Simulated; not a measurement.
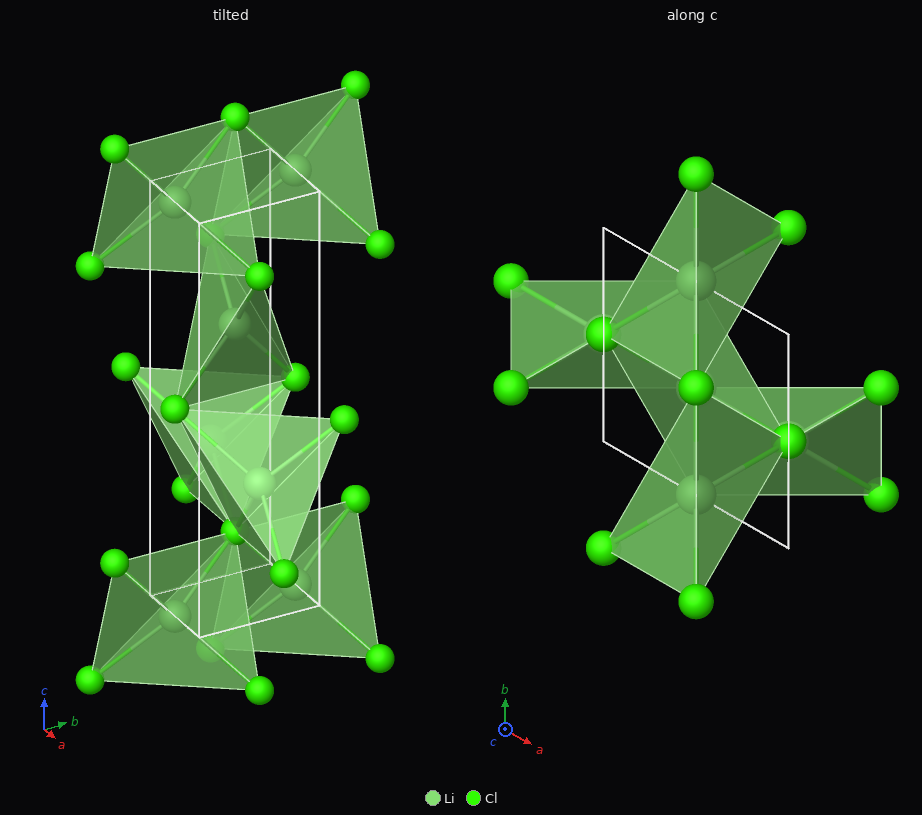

The figure gives a polyhedral picture of the atoms, viewed slightly off an axis and along the c axis. The conventional unit cell is drawn as a box. Some neighbours outside the box are added.

LiCl, space group P6_422 (No. 181), a = 3.769 Å, b = 3.769 Å, c = 9.252 Å, α = 90.00°, β = 90.00°, γ = 120.00°. It derives from a structure type filled with these elements by a generator (whether the compound takes this form wasn't checked). Earlier steps of the study may have refined or changed the cell and positions. It was run through an electronic-structure code as a DFT input.

This one geometry was computed with an electronic-structure code (DFT, plane waves, PAW) at three levels of theory: r2SCAN, HSE06 and PBE.

> How does the band gap change with the level of theory?

PBE: a gap of 5.70 eV, direct; r2SCAN: a gap of 6.45 eV, direct; HSE06: a gap of 7.05 eV, direct.

> Collect the results in a table.

| level | cutoff (eV) | k-mesh of the run's cell | gap (eV) | pressure (GPa) |
| --- | --- | --- | --- | --- |
| r2SCAN | 500 | 6×6×4 | 6.45 | -0.6 |
| HSE06 | 420 | 6×6×2 | 7.05 | -0.5 |
| PBE | 420 | 6×6×4 | 5.70 | 0.0 |

Gaps are taken on the k-mesh, the band path or extra points of each run.

Wall-clock times with 6 atoms in the input: PBE single point, 30 s; r2SCAN single point, 37 s; HSE06 single point, 4.5 min. They ran on one thread of AMD EPYC 9R45 (Zen 5). Each time covers all that its run computed. The hosts were shared, and the program was a development build.
